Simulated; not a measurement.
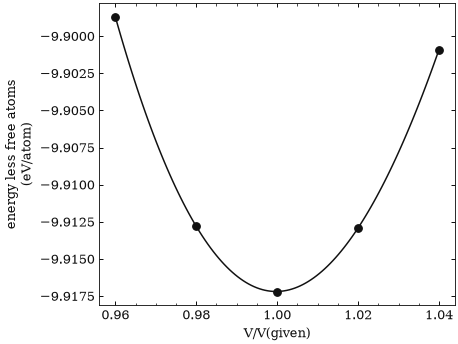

Plotted: energy less free atoms against V/V(given) for MoC, space group Fm-3m (No. 225) (cell built by us, not taken from a database).

Starting cell:
```
Mo C
1.0
     0.00000    2.18393    2.18393
     2.18393    0.00000    2.18393
     2.18393    2.18393    0.00000
Mo C
1 1
Direct
  0.00000 0.00000 0.00000
  0.50000 0.50000 0.50000
```

Method: periodic Kohn-Sham DFT of a crystal at fixed atoms, scaled to the stated factor times the given cell; pressure positive in compression, energy less spherical unpolarised free atoms. Level: PBE.

- method: all-electron LAPW
- relativity: scalar
- k mesh: 16×16×16
- occupations: Fermi–Dirac
- smearing width: 0.08 eV
- basis error target: 0.25 (meV/atom)
- nucleus: Gaussian

V(given) is 10.42 Å³/atom.

From this curve and the settings, what does the calculation give for the pressure at the same points?

The pressure falls from 14.8 GPa at V/V(given) 0.96 to −12.0 GPa at 1.04, and changes sign near 1.00.

```json
{"V/V(given)": "0.96", "pressure (GPa)": "14.8"}
{"V/V(given)": "0.98", "pressure (GPa)": "7.0"}
{"V/V(given)": "1.00", "pressure (GPa)": "-0.1"}
{"V/V(given)": "1.02", "pressure (GPa)": "-6.4"}
{"V/V(given)": "1.04", "pressure (GPa)": "-12.0"}
```

Timing: 5 timed runs behind this (inputs of 2 atoms) needed 38 to 43 s of wall time each (median 39 s), on one thread (processor not recorded). The program was a development build.
